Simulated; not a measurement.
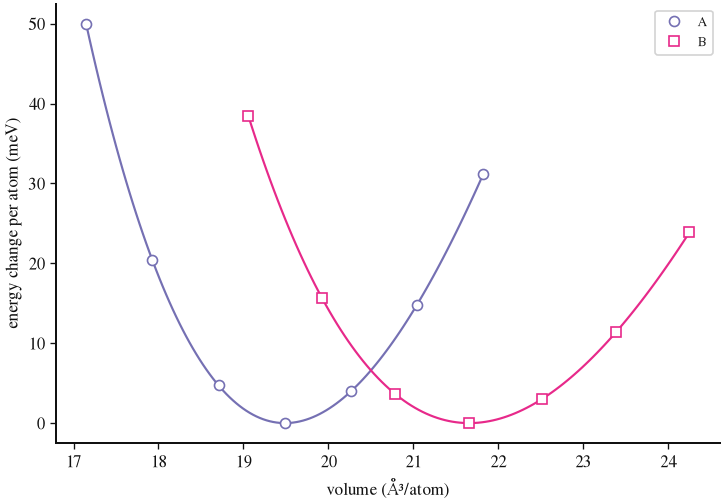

The figure compares two calculations of the energy against volume, each curve from its own zero. The first is for Ga, space group P6_3/mmc (No. 194).

The cell holds 4 atoms.

How it was computed, with an electronic-structure code: plane-wave DFT, scalar-relativistic PAW made under PBE with cores redone for the functional, no dispersion; the given relaxed cell is scaled uniformly, energy at zero smearing counts from the unscaled cell, pressure at the given Fermi-Dirac smearing is positive in compression. Level: BLYP, no spin polarisation.

- wave cutoff: 420 eV
- smearing width: 0.1 eV
- k mesh: 13×13×4

In the second, the level changes from BLYP to revPBE, each curve being scaled from that level's own relaxed cell.

Which of A and B is the second calculation, and what did the change do?

A. The equilibrium volume falls from 21.66 to 19.49 Å³/atom (−10 %) and the bulk modulus rises from 30.7 to 44.4 GPa (+45 %).

V0 and the bulk modulus come from third-order Birch–Murnaghan fits.

Wall time of the runs with 4 atoms in the input: revPBE equation of state (7 runs), 3.2 to 4.3 s each on 2 threads of Arm Neoverse V2; BLYP equation of state (7 runs), 4.8 to 6.3 s each on 2 threads (processor not recorded). This isn't a like-for-like benchmark. Some hosts were shared, so the times are rough. The program was a development build.
